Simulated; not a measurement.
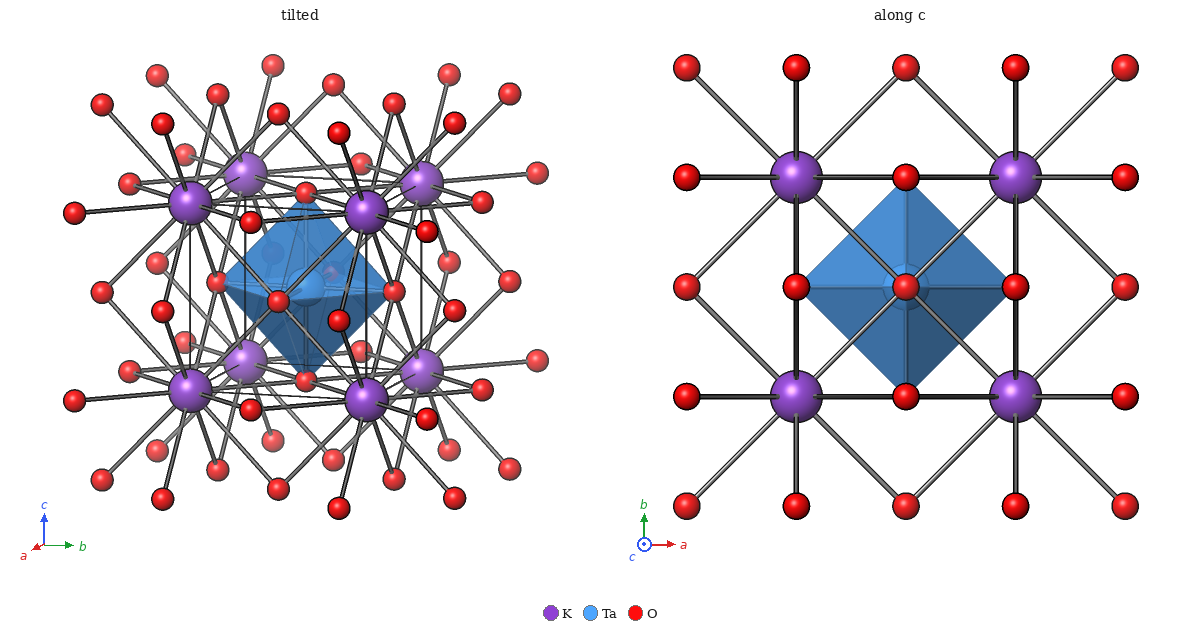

Polyhedral representation of a periodic structure, projected slightly off an axis and along the c axis. The conventional unit cell is drawn as a box. Some atoms of the next cells are drawn as well.

KTaO3, space group P4/mmm (No. 123), a = 3.990 Å, b = 3.990 Å, c = 4.110 Å, α = 90.00°, β = 90.00°, γ = 90.00°. Its origin is a structure type filled with these elements by a generator (whether the compound takes this form wasn't checked). The cell was then strained or its atoms displaced on purpose. An electronic-structure calculation with the program was run on it.

This one geometry was computed with an electronic-structure code (DFT, plane waves, PAW) at four levels of theory: r2SCAN, HSE06, PBE and r2SCAN with spin-orbit coupling. It was relaxed with r2SCAN and then strained.

Which level gives the highest pressure at this volume, and what does that say about its equilibrium volume?

Answer. Highest: PBE (-0.4 GPa), which points to the largest equilibrium volume. Lowest, with the smallest volume: HSE06 (-6.1 GPa) and r2SCAN with spin-orbit coupling (-5.7 GPa). Levels within 0.5 GPa of each other can't be told apart.

How does the band gap change with the level of theory?

Answer. PBE: a gap of 2.12 eV, indirect; r2SCAN with spin-orbit coupling: a gap of 2.36 eV, indirect; r2SCAN: a gap of 2.51 eV, indirect; HSE06: a gap of 3.44 eV, indirect.

Collect the results in a table.

Answer.
| level | cutoff (eV) | k-mesh of the run's cell | gap (eV) | pressure (GPa) |
| --- | --- | --- | --- | --- |
| r2SCAN | 500 | 6×6×6 | 2.51 | -5.5 |
| HSE06 | 420 | 4×4×4 | 3.44 | -6.1 |
| PBE | 420 | 6×6×6 | 2.12 | -0.4 |
| r2SCAN with spin-orbit coupling | 500 | 6×6×6 | 2.36 | -5.7 |

Gaps are taken on the k-mesh, the band path or extra points of each run.

Run times: 4 timed runs behind this (inputs of 5 atoms) needed 1.7 to 18 s of wall time each, on 2 threads of AMD EPYC 7R13 (Zen 3), plus one NVIDIA H100 GPU for 2 of the runs. For example: PBE single point, 1.7 s on 2 threads; r2SCAN single point, 3.6 s on 2 threads; HSE06 single point, 18 s on one NVIDIA H100 GPU, with 2 threads. The times give a sense of scale, and aren't a controlled comparison. The hosts were shared with other jobs. The program was a development build.
